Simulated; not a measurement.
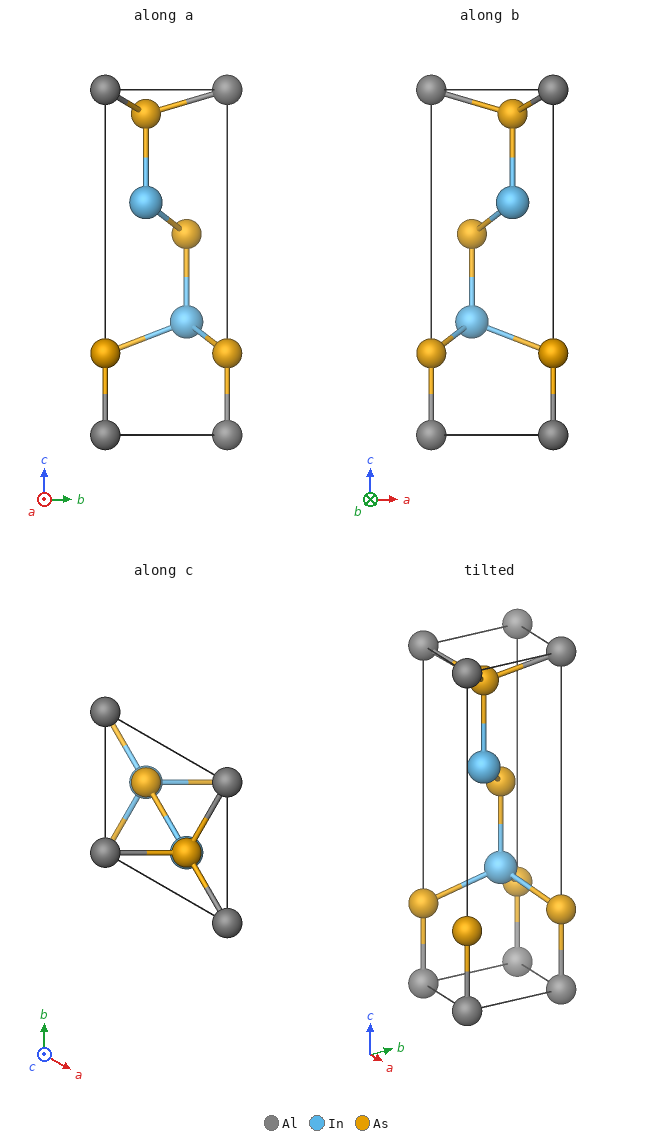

The crystal in a ball-and-stick representation, seen along the a axis, along the b axis, along the c axis and slightly off an axis. The frame is the conventional unit cell; atoms at its boundary are shown with their periodic copies.

Lattice parameters: a = 4.216 Å, b = 4.216 Å, c = 10.337 Å, α = 90.00°, β = 90.00°, γ = 120.00°.

Question: Convert the drawing into a table of Wyckoff sites, with free fractional coordinates to two decimals.

Answer: Space group P3m1 (No. 156).
```tsv
atom	site	x	y	z
Al	1a	0.00	0.00	0.00
In	1c	0.6667	0.3333	0.67
In	1b	0.3333	0.6667	0.33
As	1c	0.6667	0.3333	0.93
As	1b	0.3333	0.6667	0.58
As	1a	0.00	0.00	0.24
```

The initial geometry was a structure type filled with these elements by a generator (whether the compound takes this form wasn't checked). Earlier steps of the study may have refined or changed the cell and positions. The program was used for an electronic-structure calculation on it.

Cost: the run behind this (6 atoms in its input) took 24 s of wall time on one NVIDIA H100 GPU, with 2 threads of AMD EPYC 7R13 (Zen 3). The host was shared with other jobs. The program was a development build.
